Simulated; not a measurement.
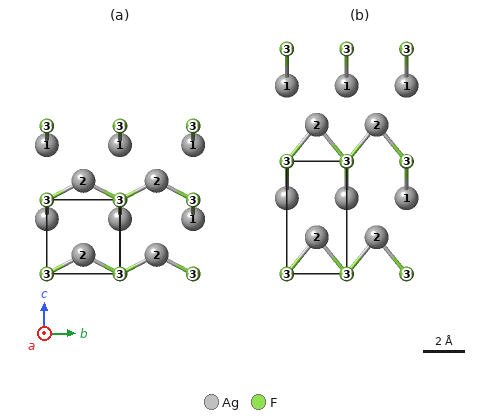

The structure of a crystal of Ag2F (a generated structure, set up in P-4m2) (coarse preliminary run) before (left) and after (right) a relaxation, at one scale.

Style: ball-and-stick. Shown: the cell of the calculation, repeated 1 × 2 × 2 with one cell outlined, along the a axis.

These are results of DFT PBE, scalar-relativistic, plane waves, PAW, not measurements. (plane-wave cutoff 420 eV; k-point mesh 6 × 6 × 6; occupations gaussian; smearing width 0.1 eV; no spin polarisation; cell and atoms relaxed; force threshold 0.04 eV/Å; at most 70 steps)

> Describe what moved and what it gained.

The largest moves relative to the cell, 0.38 Å, are those of Ag1 and Ag2. Ag1 goes along −c. F stays in place. Cell: a = b 3.652 → 2.987 Å (−18.2 %), c 3.692 → 5.613 Å (+52.0 %). Volume +1.7 %. Near-neighbour distances that change, for instance: Ag1–F3 2.061 → 2.362 Å, Ag1–Ag2 3.137 → 2.876 Å. Among the angles between lasting bonds that change: Ag1–F3–Ag1 124.8° → 78.4°, F3–Ag2–F3 124.8° → 78.4°, Ag1–F3–Ag2 102.4° → 126.9°. The space group stays P-4m2 (No. 115). The energy falls by 669 meV per atom in 17 accepted moves (21 points after the start). Largest force component: 2.6 eV/Å at the start, 0.0017 eV/Å at the end. Pressure: 20.59 GPa at the start and 0.09 GPa at the end. The line search rejected the trial step at point 7 of the run, counted from 0. At 3 points the geometry stayed and the basis and grid were re-selected for the new cell (energy shift of 49.1 meV per atom at most each time). The run took 88 s on 1 thread of Intel(R) Xeon(R) Platinum 8375C CPU @ 2.90GHz (Ice Lake) (shared host), peak memory 0.43 GiB.
